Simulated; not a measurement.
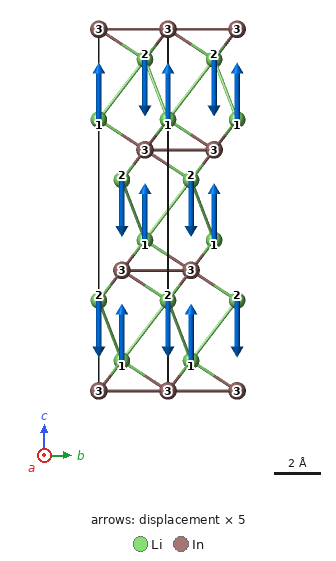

This is a relaxation of a crystal of Li2In (built on the cadmium chloride_166 type) (coarse preliminary run). The starting structure is drawn; blue arrows show the displacements (the part carried along by the change of the cell is left out), 5 times their true length.

The picture is a ball-and-stick view of the conventional cell (3 times the calculation's cell), repeated 1 × 2 × 1 with one cell outlined, seen along the a axis. Lengths and directions refer to the drawn axes.

Case: cadmium chloride type (R-3m, No. 166).

Method: DFT PBE, scalar-relativistic, plane waves, PAW. Settings: plane-wave cutoff 420 eV; k-point mesh 6 × 6 × 6; occupations gaussian; smearing width 0.1 eV; no spin polarisation; cell and atoms relaxed; force threshold 0.04 eV/Å; at most 70 steps.

**Atoms of which element are displaced furthest, and by how much?**

Lithium: up to 0.50 Å, against 0.00 Å for indium.

**What did the optimiser do to the structure, and how much energy did it gain?**

The largest moves relative to the cell, 0.50 Å, are those of Li1 and Li2. Li2 goes along −c. In stays in place. Cell: a = b 3.503 → 3.338 Å (−4.7 %), c 15.872 → 20.266 Å (+27.7 %). Volume +15.9 %. Near-neighbour distances that change, for instance: Li1–In3 2.417 → 2.918 Å, Li1–Li2 3.330 → 3.058 Å, In3–In3 3.503 → 3.338 Å. Among the angles between lasting bonds that change: In3–Li1–In3 92.9° → 69.8°. The space group stays R-3m (No. 166). The energy falls by 1.381 eV per cell of the calculation in 11 accepted moves (13 points after the start). The largest force component goes from 2.1 to 0.0056 eV/Å. The pressure goes from 12.64 to −0.01 GPa. The SCF was repeated twice at an unchanged geometry on a basis and grid sized afresh for the cell, which shifted the energy by 12.0 meV per cell of the calculation at most.

Timing: the PBE cell relaxation behind this (3 atoms in its input) took 41 s of wall time on one thread of AMD EPYC 7R43 (Zen 3), with a peak memory of 0.4 GiB. Command: `dft run input.yaml --threads 1 --pin off --max-ram 2560MiB --backend cpu --events-out ev --progress --plain --runs-dir out`. The host was shared, so the time is rough. The program was a development build.
